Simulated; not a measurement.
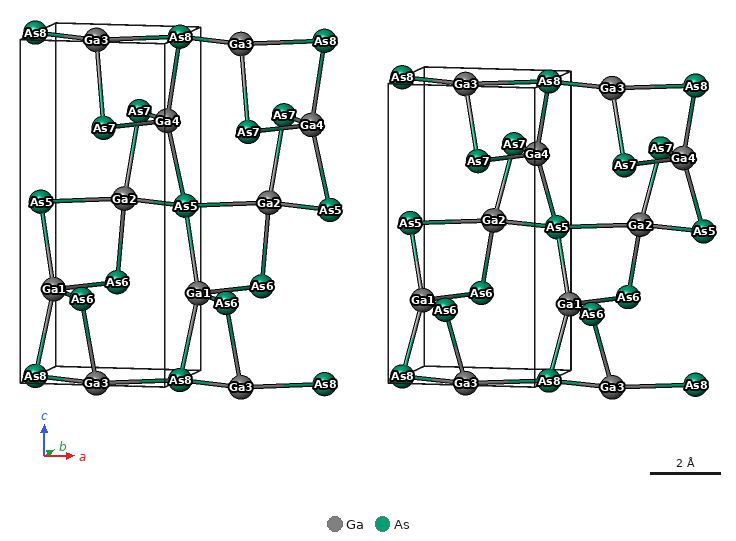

Two geometries of a crystal of GaAs (a generated structure, set up in P4_322) (coarse preliminary run), drawn at one scale. One is the start of a relaxation, the other its converged end. A ball-and-stick model of the cell of the calculation, repeated 2 × 1 × 1 with one cell outlined, seen slightly off an axis.

Theory: DFT PBE, scalar-relativistic, plane waves, PAW. Settings: plane-wave cutoff 420 eV; k-point mesh 4 × 4 × 2; occupations gaussian; smearing width 0.1 eV; no spin polarisation; cell and atoms relaxed; force threshold 0.04 eV/Å; at most 70 steps.

Question: Which geometry has the lower energy?

Answer: The left one is the relaxed one. The largest moves relative to the cell, 0.15 Å, are those of As5, As6, As7 and As8. As5 goes along −b. By element the largest moves are As 0.15 Å, Ga 0.01 Å. Cell: a = b 4.356 → 4.297 Å (−1.4 %), c 8.688 → 9.971 Å (+14.8 %). Volume +11.7 %. Near-neighbour distances that change, for instance: As5–As6 3.232 → 3.583 Å, Ga1–As5 2.278 → 2.557 Å, Ga1–As6 2.490 → 2.540 Å. Among the angles between lasting bonds that change: Ga2–As6–Ga3 155.4° → 165.2°, As6–Ga1–As6 122.0° → 115.5°, Ga1–As6–Ga1 122.0° → 115.5°. The space group stays P4_322 (No. 95). Over 5 accepted moves (8 points after the start) the energy falls by 258 meV per atom. The largest force component goes from 0.32 to 0.019 eV/Å. The pressure goes from 16.62 to −0.01 GPa. The line search rejected the trial step at point 4 of the run, counted from 0. The SCF was repeated twice at an unchanged geometry on a basis and grid sized afresh for the cell, which shifted the energy by 3.1 meV per atom at most. Cost: 2.2 min on 1 thread of Arm Neoverse V1, on a shared host, peak memory 0.43 GiB.
